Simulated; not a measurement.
System: LaNiO₃, space group Pm-3m (No. 221), 10 atoms in the cell, a structure borrowed from another compound.

```xyz
10
Lattice="3.9459 0.0000 0.0000 0.0000 3.9459 0.0000 0.0000 0.0000 7.8918" Properties=species:S:1:pos:R:3 pbc="T T T"
Ni    0.0000    0.0000    0.0000
Ni    0.0000    0.0000    3.9459
O     1.9729    0.0000    0.0000
O     1.9729    0.0000    3.9459
O     0.0000    1.9729    0.0000
O     0.0000    1.9729    3.9459
O     0.0000    0.0000    1.9729
O     0.0000    0.0000    5.9188
La    1.9729    1.9729    1.9729
La    1.9729    1.9729    5.9188
```

Method: DFT with PBEsol, PAW plane waves, spin-polarised, 5×5×3 k mesh, Fermi-Dirac smearing of 0.1 eV.

What Bader charges does it give?

The Bader charges are La +2.10 e, Ni +1.26 e and O −1.12 e. Summed over the cell, La gives up most (4.2 e) and O takes most (6.7 e). The largest moments sit on Ni, up to 0.4 μB, all parallel; the cell's net moment is 0.9 μB.

The structure was built from a prototype or by substitution, so it need not be a known phase. The cell is at −19 GPa in this functional.

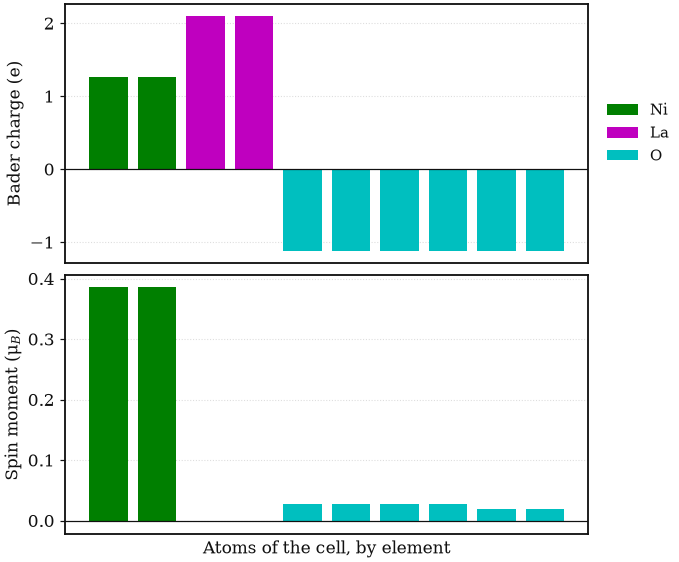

Bader charges of the atoms (positive: electrons lost), with their spin moments below.

The run behind this (10 atoms in its input) needed 63 s of wall time on 2 threads (processor not recorded). The program was a development build.
